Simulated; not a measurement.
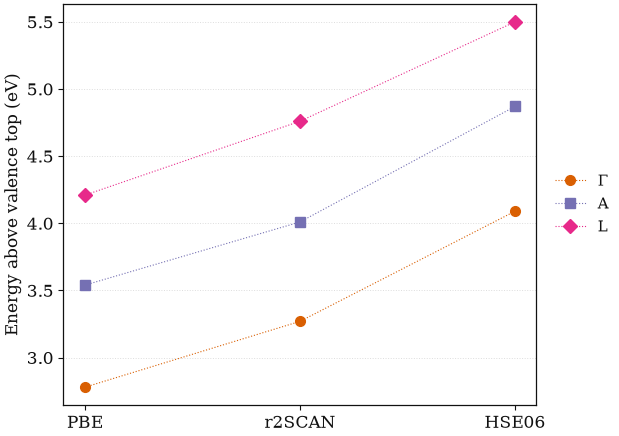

Lowest conduction level at each named k point, counted from the valence-band top at Γ, by several methods on one cell of AlGaN₂ (ordered alloy on wurtzite lattice), space group P3m1 (No. 156), 8 atoms in the cell, relaxed with r2SCAN; a = 3.144 Å, c = 10.177 Å (hexagonal axes). All runs are without spin-orbit coupling and carry no moments. The cell is at 5 GPa in PBE.

| method | program | Γ (eV) | A (eV) | L (eV) |
| --- | --- | --- | --- | --- |
| PBE | unnamed code | 2.78 | 3.54 | 4.21 |
| r2SCAN | unnamed code | 3.27 | 4.01 | 4.76 |
| HSE06 | unnamed code | 4.09 | 4.87 | 5.50 |

> Estimate the PBE0 values. It was run as: PBE0, built-in PAW set, 6×6×2 k mesh, 420 eV cutoff, fixed occupations.

PBE0 keeps the long-range exact exchange that HSE06 screens off, so it lies above HSE06, here by 0.71 eV at Γ. PBE0 gives 4.80 eV at Γ, 5.59 eV at A and 6.23 eV at L, which is +2.02 eV from PBE at Γ.

> Does PBE0 shift these levels rigidly from PBE?

The shifts are +2.02 eV at Γ, +2.05 eV at A and +2.02 eV at L, and at points that aren't plotted +2.03 eV (M), +1.94 eV (K) and +2.01 eV (H): over the named points that both runs hold, a spread of 0.11 eV on a mean of 2.01 eV, so one shift describes them well.

> How do the methods rank at Γ?

From low to high: PBE 2.78, r2SCAN 3.27, HSE06 4.09, PBE0 4.80 eV.

Settings. PBE: built-in PAW set, 12×12×4 k mesh, 420 eV cutoff, Fermi-Dirac smearing of 0.02 eV. r2SCAN: built-in PAW set, 12×12×4 k mesh, 500 eV cutoff, fixed occupations. HSE06: built-in PAW set, 6×6×2 k mesh, 420 eV cutoff, fixed occupations.

The cell was built by a generator and needn't be a form met in nature. r2SCAN, HSE06 and PBE0: the PAW data sets were made with another functional. LDA, GGA and most meta-GGA functionals understate gaps. HSE06 and PBE0: the k mesh is thin for exact exchange.

Wall times with 8 atoms in the input: PBE band structure, 2.7 s; r2SCAN single point, 3.8 s; PBE0 single point, 28 s; HSE06 single point, 28 s. They ran on 4 threads of AMD EPYC 9R45 (Zen 5). Launch command: `dft run input.yaml --threads 4 --pin off --max-ram 6451MiB --backend cpu --events-out ev --progress --plain --runs-dir out`. The times give a sense of scale, and aren't a controlled comparison. The hosts were shared, so the times are rough. The program was a development build.
